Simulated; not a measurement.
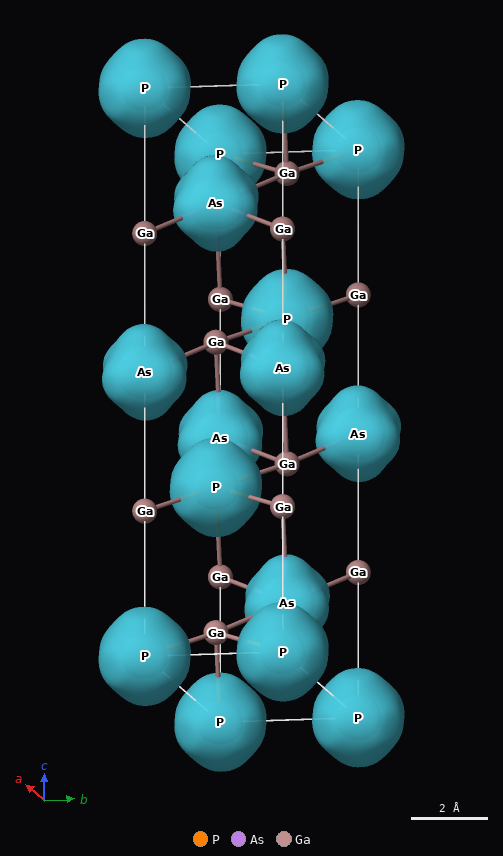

Ga2AsP. Isosurface of the electron localisation function at 0.6 (cyan), seen at an oblique angle. Only the valence region is drawn (cores and ρ < 0.01 e/Å³ removed). Sticks mark near contacts.

Space group R-3m; started from the ordered alloy on rocksalt lattice prototype, which need not be the ambient phase; computed pressure about 2 GPa in this cell.

Computed with DFT, PBE with spin-orbit coupling, plane waves, PAW.

In a PAW calculation such maps are meaningful between the atoms, not at the nuclei.

The calculation's input:

```
crystal:
  lattice:
    - [1.8336328578, 1.058648424, 6.1219575921]
    - [-1.8336328578, 1.058648424, 6.1219575921]
    - [0.0, -2.117296848, 6.1219575921]
  atoms:
    - { symbol: P, position: [1.0, 0.0, 0.0] }
    - { symbol: As, position: [0.5, 0.5, 0.5] }
    - { symbol: Ga, position: [0.2556345104, 0.2556345104, 0.2556345104] }
    - { symbol: Ga, position: [0.7443654896, 0.7443654896, 0.7443654896] }
kpoints:
  mp_grid: { grid: [8, 8, 8] }
  band_path:
    path:
      - [0.0, 0.0, 0.0]
      - [0.5, 0.5, 0.5]
      - [0.8133976274, 0.1866023726, 0.5]
      - [0.5, -0.1866023726, 0.1866023726]
      - [0.5, 0.0, 0.0]
      - [0.3433011863, -0.3433011863, 0.0]
      - [0.6566988137, 0.0, 0.3433011863]
      - [0.5, 0.0, 0.5]
      - [0.375, -0.5, -0.5]
      - [0.5940192882, 0.0, 0.4059807118]
      - [0.0, 0.25, 0.25]
    npoints: 1
hamiltonian:
  xc: pbe
scf:
  occupations: { method: fermi_dirac, width: 0.02 }
  n_extra_bands: 10
magnetization:
  noncollinear: true
  spin_orbit: true
output:
  forces: true
  stress: true
  eigenvalues: true
  write_density: true
  write_potential: true
  elf: true
  volumetric_format: npy
```

Command:

```sh
dft run input.yaml --threads 2 --pin off --max-ram 2211MiB --backend cpu --events-out ev --progress --plain --runs-dir out
```

Below, planes, directions and counts refer to the conventional cell (a = 3.67 Å, b = 3.67 Å, c = 18.37 Å, α = 90.00°, β = 90.00°, γ = 120.00°).

Identify the bonds, lone pairs and shells in this picture.

The ELF exceeds this value in three regions on P in which the atom's valence shell and bonds are merged and three regions wrapped around As (the valence shell of each), counted in one cell of 12 atoms. Any copies at cell faces, edges or corners count once. Along the contacts the grid gives the following. Ga–P (2.55 Å): the ELF peaks at about 0.85 in the valence shell of P, 0.9 Å from its nucleus, and is about 0.65 at the midpoint. Ga–As (2.67 Å): the ELF is about 0.60 at the midpoint.

Cost: the run behind this (4 atoms in its input) needed 49 s (wall time) on 2 threads of Arm Neoverse V1, with a peak memory of 0.8 GiB. The host was shared, so the time is rough. The program was a development build.
